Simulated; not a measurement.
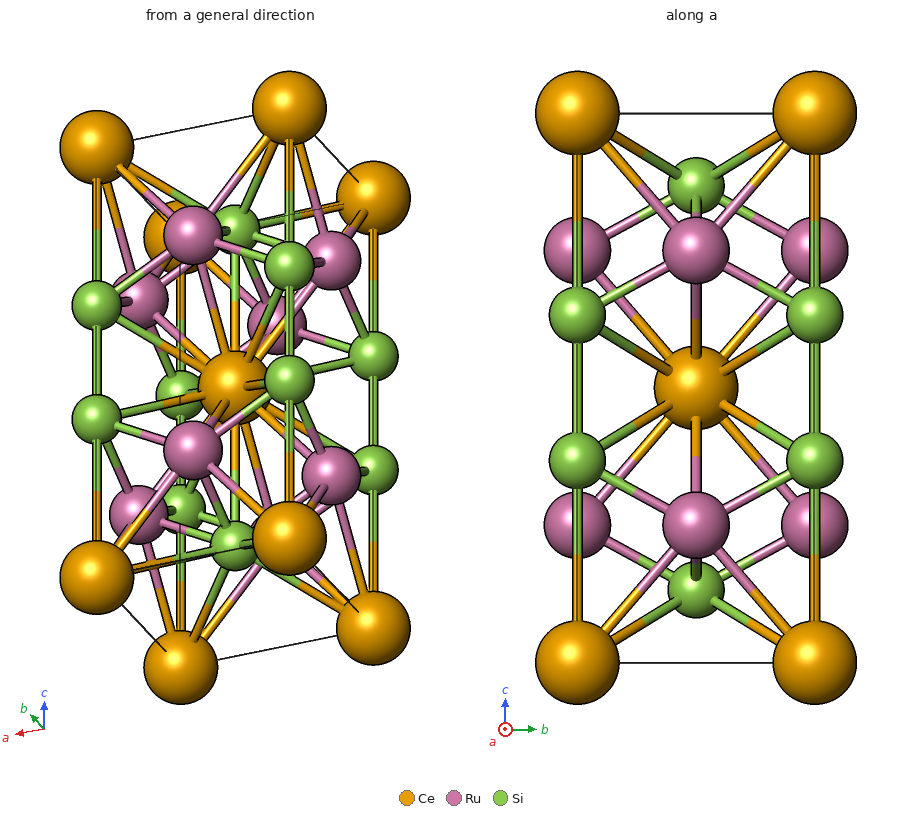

The image is a ball-and-stick drawing of a crystal, viewed from a general direction and along the a axis. Lines trace the edges of the conventional unit cell.

What is the formula of the compound?

CeSi₂Ru₂. The cell holds 2 Ce, 4 Si, 4 Ru, counting shared atoms by their share.

Which Bravais lattice does it have?

Body-centred tetragonal.

Structure type?

ThCr₂Si₂ type.

The structure comes from a structure type known for this compound. A relaxation with DFT PBE, scalar-relativistic, plane waves, PAW gave the geometry drawn.

Timing: the PBE cell relaxation behind this (5 atoms in its input) took 2.3 min of wall time on 4 threads of Arm Neoverse V1, with a peak memory of 0.79 GiB. The host was shared, so the time is rough. The program was a development build.
